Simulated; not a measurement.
```
Ta O
1.0
     3.04401    0.00000    0.00000
    -1.52201    2.63619    0.00000
     0.00000    0.00000    5.67780
Ta O
1 2
Direct
  0.00000 0.00000 0.00000
  0.33333 0.66667 0.19716
  0.66667 0.33333 0.80284
```

Space group P-3m1; started from the cadmium iodide (1T) prototype, which need not be the ambient phase; the program warned that a starting moment wasn't kept; spin-polarised, but the moments vanished.

All numbers below come from DFT PBE, scalar-relativistic, plane waves, PAW.

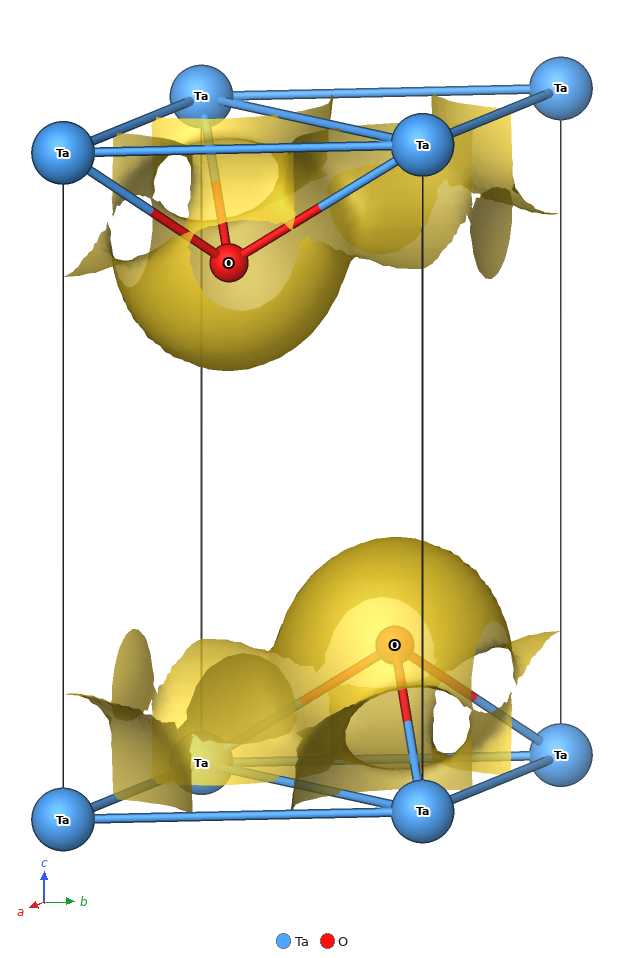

TaO2. Isosurface of the valence pseudo-density at 0.4 e/Å³ (yellow), seen slightly off an axis. Sticks mark near contacts.

The density is the valence pseudo-density of a PAW calculation; it isn't the true density close to the nuclei.

> How is the density connected at this value?

At this value the density is joined into sheets; it holds about 85 % of the electrons treated as valence (semicore included). It bridges the shortest Ta–O (2.08 Å) contacts, where the density stays above the isovalue. It is pinched off along the shortest Ta–Ta (3.04 Å) contacts. On the grid the lowest density along these lines, outside the cores, is 0.68 e/Å³ (Ta–O, 2.08 Å) and 0.25 e/Å³ (Ta–Ta, 3.04 Å).

> Does the calculation make it a metal, or give it a gap?

It has no gap at the Fermi level in this calculation; for some compounds with open d or f shells that is a failure of the functional, or of the magnetic order tried, and not a property.

The PBE cell relaxation behind this (3 atoms in its input) took 11 min of wall time on one thread of Intel Xeon Platinum 8259CL (Skylake/Cascade Lake), with a peak memory of 0.67 GiB. Command: `dft run input.yaml --threads 1 --pin off --max-ram 2560MiB --backend cpu --events-out ev --progress --plain --runs-dir out`. The host was shared with other jobs. The program was a development build.
